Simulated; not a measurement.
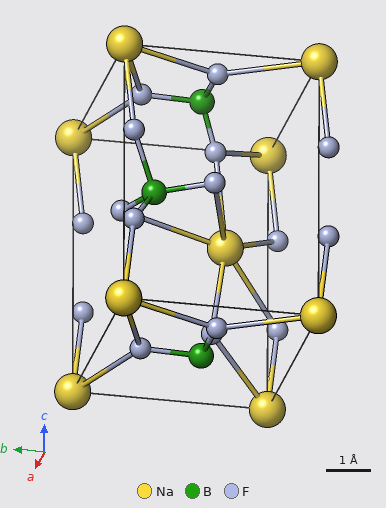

Figure: ball-and-stick view from a general direction. Atoms at the boundary of the unit cell (the box) are drawn once for each face, edge or corner they touch.

- The stoichiometry is NaBF4.
- No point symmetry survives, so the space group is P1.
- Content of the cell: 2 Na, 2 B, 8 F (Z = 2).

The structure is a known structure type with the cell strained and the atoms shaken on purpose; no relaxation was done. It was the input of a calculation with the program.

At this level of theory the cell isn't at rest (compressed, at 16 GPa and force components up to 9.9 eV/Å), so its distances can differ from those at equilibrium, the more so the softer the solid.

Run time: the run behind this (12 atoms in its input) took 53 s (wall time) on 2 threads of Arm Neoverse N1, with a peak memory of 0.63 GiB. The host was shared with other jobs. The program was a development build.
